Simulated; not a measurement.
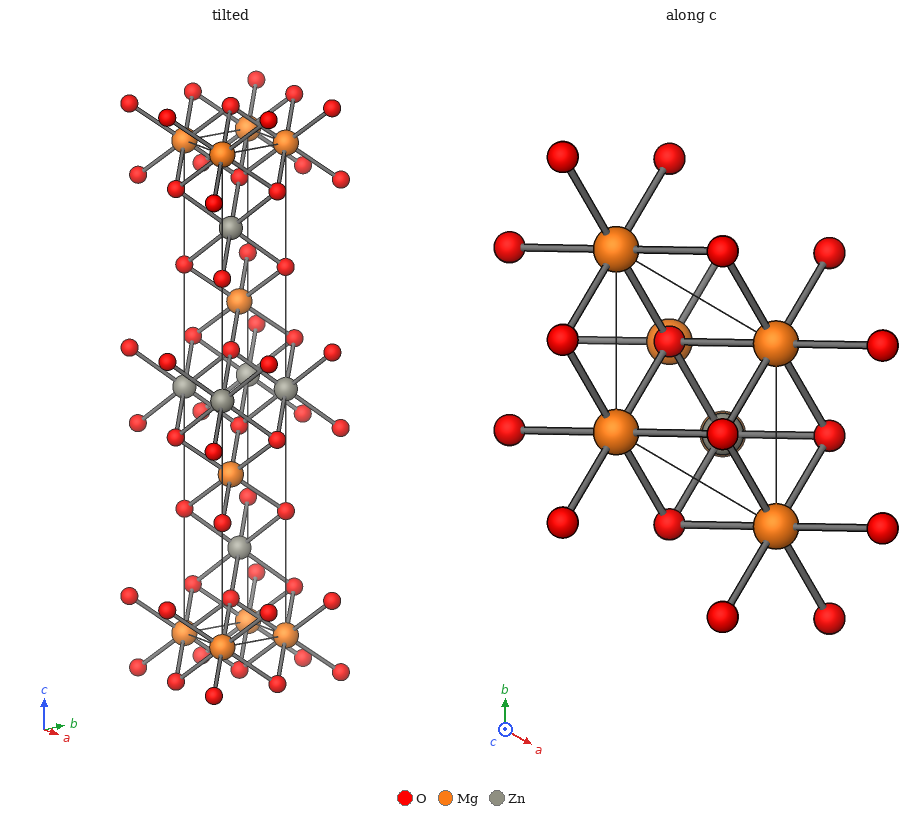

Shown here is a ball-and-stick view of the crystal, taken slightly off an axis and along the c axis. The drawn cell (a repeat of the simulation cell) is drawn as a box. Some neighbours outside the box are added.

MgZnO₂, a = 3.06 Å, b = 3.02 Å, c = 14.62 Å, α = 90.00°, β = 90.00°, γ = 120.52°.

Calculation details: DFT, HSE06, plane waves, PAW; a plane-wave cutoff of 420 eV, k-points about 0.41 Å⁻¹ apart, no spin polarisation.

What does the calculation say: metal or gapped?

Answer. An insulator at this level, with a gap of 4.28 eV, indirect; the smallest direct gap is 4.65 eV.

Give the pressure and its sign.

Answer. The computed pressure is -3.3 GPa (stretched: it would shrink). The stress isn't hydrostatic: its largest component is 6.3 GPa in size.

The structure comes from a structure type filled with these elements by a generator (whether the compound takes this form wasn't checked). The cell was then strained or its atoms displaced on purpose. It went into a calculation with the program.

The HSE06 single point behind this (4 atoms in its input) needed 80 s of wall time on 4 threads (processor not recorded). Launch command: `dft run input.yaml --threads 4 --pin off --max-ram 3686MiB --backend cpu --events-out ev --progress --plain --runs-dir out`. The program was a development build.
